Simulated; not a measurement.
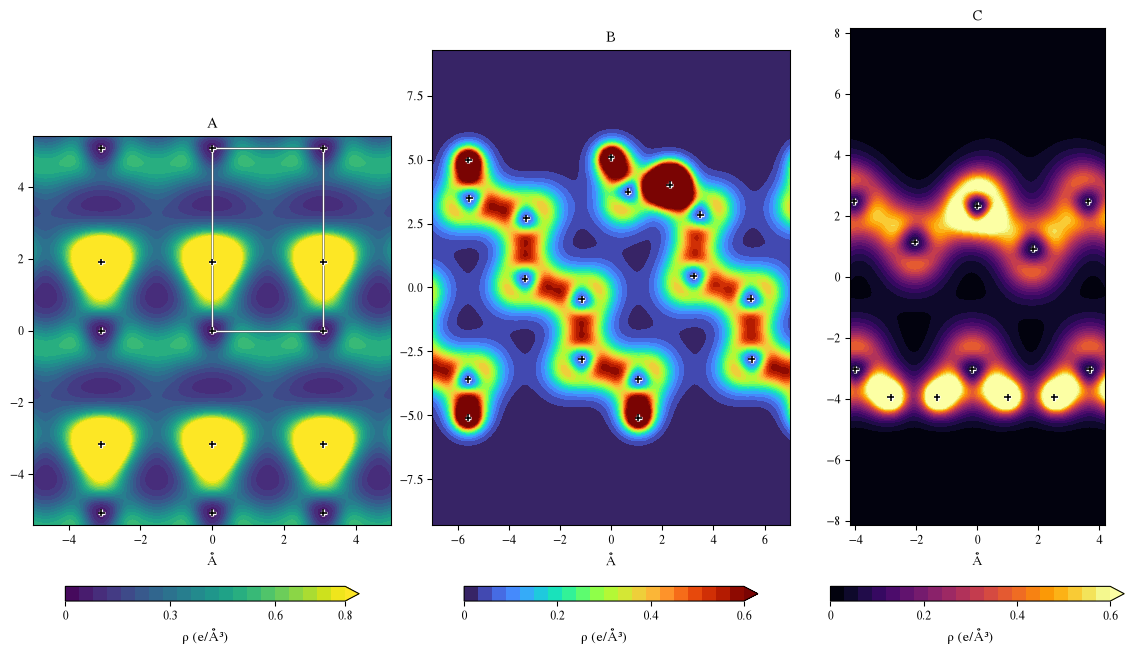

The valence charge density (pseudo) of 3 systems, each on a plane through atoms (crosses mark nuclei in the plane).

Theory: DFT PBE, scalar-relativistic, plane waves, PAW.

System 1: Si$_{23}$PH$_{8}$ (slab), the (010) plane of the calculation cell, a cut from vacuum to vacuum. Computed without spin polarisation.

System 2: Si$_{24}$H$_{8}$O (slab), the (11̄0) plane of the calculation cell, a cut from vacuum to vacuum. 

System 3: SiC, the (010) plane of the conventional cell. Space group P6₃mc; a generated structure, not necessarily the stable one.

**Match each panel to its system.**

Panel A is system 3, SiC: the plane holds Si and C. Si–C (1.91 Å): ρ at the midpoint is about 0.86 e/Å³. Panel B is system 2, Si$_{24}$H$_{8}$O: the plane holds H, Si and O. Si–H (1.50 Å): the density is about 0.74 e/Å³ at the midpoint. Panel C is system 1, Si$_{23}$PH$_{8}$: the plane holds P, Si and H. Si–H (1.48 Å): the density is about 0.74 e/Å³ at the midpoint.

Wall time of the runs: PBE cell relaxation (4 atoms), 7.6 s on 4 threads; PBE relaxation (2 runs, 32 to 33 atoms), 81 s to 3.7 min each on 4 to 8 threads. They ran on AMD EPYC 7R43 (Zen 3) or Intel Xeon 6975P-C (Granite Rapids). This isn't a like-for-like benchmark. The hosts were shared, and the program was a development build.
